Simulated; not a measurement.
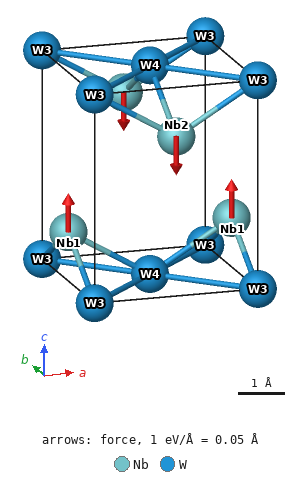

Starting geometry of a crystal of NbW (built on the litharge_129 type) (coarse preliminary run) with the computed forces as red arrows. Style: ball-and-stick. Shown: the cell of the calculation, slightly off an axis.

Case: litharge type (P4/nmm, No. 129).

All numbers below come from an electronic-structure code, DFT PBE, scalar-relativistic, plane waves, PAW.

Input file:
```yaml
crystal:
  lattice:
    - [3.7959412284, 0.0, 0.0]
    - [0.0, 3.7959412284, 0.0]
    - [0.0, 0.0, 4.796501824]
  atoms:
    - { symbol: Nb, position: [0.0, 0.5, 0.2351] }
    - { symbol: Nb, position: [0.5, 0.0, 0.7649] }
    - { symbol: W, position: [0.0, 0.0, 0.0] }
    - { symbol: W, position: [0.5, 0.5, 0.0] }
basis:
  ecutwfc: 420
kpoints:
  mp_grid: { grid: [4, 4, 4] }
hamiltonian:
  xc: pbe
scf:
  occupations: { method: gaussian, width: 0.1 }
  lower_state_search: "off"
output:
  forces: true
  stress: true
  eigenvalues: true
relax:
  adjacent_minimum: "off"
  f_tol: 0.04
  max_steps: 70
  cell: { stress_tol: 0.4 }
```

Run as
```bash
dft run input.yaml --threads 1 --pin off --max-ram 2560MiB --backend cpu --events-out ev --progress --plain --runs-dir out
```

**Is this structure relaxed? If not, where do the atoms go?**

It isn't relaxed: the largest force vector, on Nb atoms, is 17.88 eV/Å. The atoms end up moving mostly along the starting forces (cosine between the two patterns 1.00). The energy falls by 3794 meV per atom in 9 accepted moves (10 points after the start). The largest force component goes from 18 to 0.0015 eV/Å. The pressure goes from 103.89 to −0.16 GPa. At 1 point the geometry stayed and the basis and grid were re-selected for the new cell (energy shift of less than 0.05 meV per atom at most each time). The largest moves relative to the cell, 1.28 Å, are those of Nb1 and Nb2. Nb1 goes along +c. W stays in place. The drawn cell changes as follows: a = b 3.796 → 3.805 Å (+0.2 %), c 4.797 → 4.815 Å (+0.4 %); the volume changes by +0.9 %. Some distances before and after: Nb1–W3 4.131 → 3.068 Å, Nb1–Nb2 3.696 → 2.690 Å, Nb1–W3 (another image) 2.208 → 3.068 Å, W3–W4 2.684 → 2.690 Å. New near contacts form: Nb1–Nb2 (3.70 → 2.69 Å), Nb1–W3 (4.13 → 3.07 Å), Nb1–W4 (4.13 → 3.07 Å), Nb2–W3 (4.13 → 3.07 Å). Among the angles between lasting bonds that change: W3–Nb1–W3 118.6° → 76.6°. The space group (tolerance 0.01 Å) goes from P4/nmm (No. 129) to P4/mmm (No. 123). The run took 28 s on 1 thread of Arm Neoverse V2, with other jobs on the host, peak memory 0.35 GiB.

Limits of the set-up: the k-point mesh may be coarse for a cell with partly filled bands.
